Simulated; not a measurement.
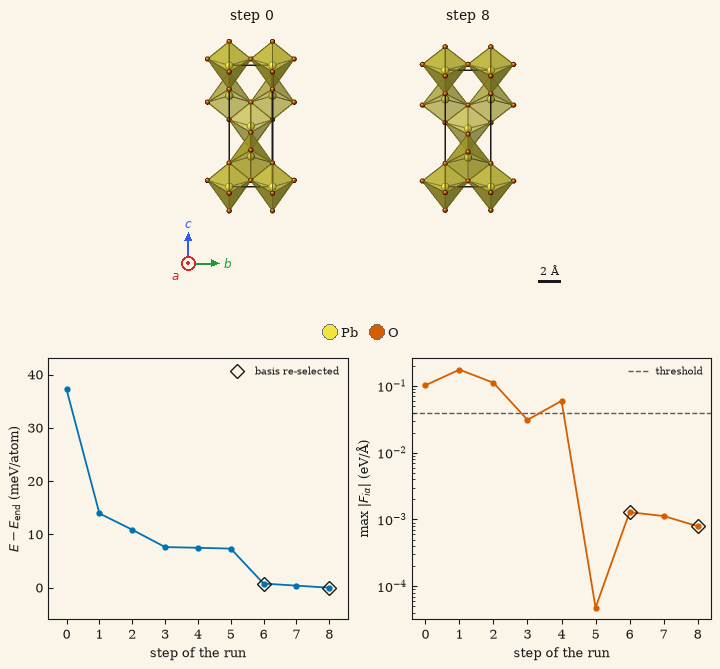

First and last geometry of a relaxation of a crystal of PbO2 (a generated structure, set up in I4_1/amd) (coarse preliminary run), with the history of the run. The picture is a polyhedral view of the conventional cell (2 times the calculation's cell), seen along the a axis. Lengths and directions refer to the drawn axes.

Theory: DFT PBE, scalar-relativistic, plane waves, PAW.

Input file:
```yaml
crystal:
  lattice:
    - [-2.03488868, 2.03488868, 5.70323985]
    - [2.03488868, -2.03488868, 5.70323985]
    - [2.03488868, 2.03488868, -5.70323985]
  atoms:
    - { symbol: Pb, position: [0.0, 0.0, 0.0] }
    - { symbol: Pb, position: [0.75, 0.25, 0.5] }
    - { symbol: O, position: [0.80262399, 0.80262399, 0.0] }
    - { symbol: O, position: [0.94737601, 0.44737601, 0.5] }
    - { symbol: O, position: [0.55262399, 0.05262399, 0.5] }
    - { symbol: O, position: [0.19737601, 0.19737601, 0.0] }
basis:
  ecutwfc: 420
kpoints:
  mp_grid: { grid: [6, 6, 6] }
hamiltonian:
  xc: pbe
scf:
  occupations: { method: gaussian, width: 0.1 }
  lower_state_search: "off"
output:
  forces: true
  stress: true
  eigenvalues: true
relax:
  adjacent_minimum: "off"
  f_tol: 0.04
  max_steps: 70
  cell: { stress_tol: 0.4 }
```

Run as
```bash
dft run input.yaml --threads 1 --pin off --max-ram 2560MiB --backend cpu --events-out ev --progress --plain --runs-dir out
```

Question: Did the run converge, and what did it change?

Answer: It converged. The energy falls by 37.2 meV per atom in 6 accepted moves (8 points after the start). Largest force component: 0.1 eV/Å at the start, 0.00079 eV/Å at the end. Pressure: 7.84 GPa at the start and 0.08 GPa at the end. The SCF was repeated twice at an unchanged geometry on a basis and grid sized afresh for the cell, which shifted the energy by 6.6 meV per atom at most. The largest moves relative to the cell, 0.036 Å, are those of O3, O4, O5 and O6. O4 goes along +c. Pb stays in place. Cell: a = b 4.070 → 4.288 Å (+5.4 %), c 11.406 → 10.958 Å (−3.9 %). Volume +6.7 %. Near-neighbour distances that change, for instance: Pb1–O4 2.122 → 2.211 Å, Pb1–O3 2.251 → 2.198 Å. Bond angles that change, for instance: O4–Pb1–O4 147.1° → 151.7°, Pb1–O4–Pb1 147.1° → 151.7°, O3–Pb1–O4 73.6° → 75.8°. The space group stays I4_1/amd (No. 141).

The PBE cell relaxation behind this (6 atoms in its input) took 60 s on one thread of Arm Neoverse V1, with a peak memory of 0.38 GiB. The host was shared, so the time is rough. The program was a development build.
